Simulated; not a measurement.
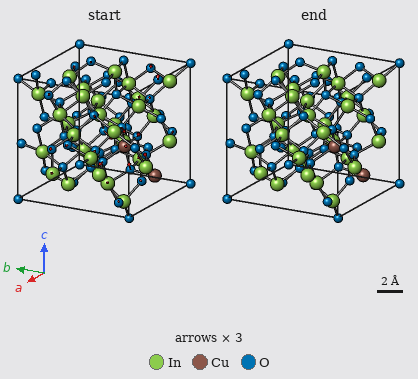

The structure of a defect cell of composition In30Cu2O48 before (left) and after (right) a relaxation, at one scale. The red arrows give the displacements, magnified 3 times.

A ball-and-stick model of the cell of the calculation (origin shifted), seen from a free direction.

Method: DFT, PBEsol, PAW, plane waves. Settings: plane-wave cutoff 420 eV; k-point mesh 1 × 1 × 1; mesh shifted by (0.25, 0.25, 0.25); collinear spin; atoms relaxed in a fixed cell; force threshold 0.03 eV/Å; at most 80 steps.

Summarise the run.

Answer. The energy falls by 1.418 eV per cell of the calculation in 7 geometry steps. The largest force component goes from 1 to 0.013 eV/Å. An O atom moves most: 0.36 Å roughly along [−1 −1 −2]. Largest moves by element: O 0.36 Å, In 0.12 Å, Cu 0.12 Å. The cell stays as it was. Near-neighbour distances that change, for instance: Cu–O 2.155 → 1.886 Å, Cu–O 2.244 → 1.987 Å, Cu–O 2.176 → 2.421 Å, Cu–O 2.271 → 2.027 Å. Among the angles between lasting bonds that change: O–In–O 82.2° → 70.0°, In–O–Cu 97.3° → 107.7°, In–O–In 127.6° → 118.2°. The run took 13 s on 1 × NVIDIA GB200 with 8 threads of Arm Neoverse-V2, peak memory 2.1 GiB.
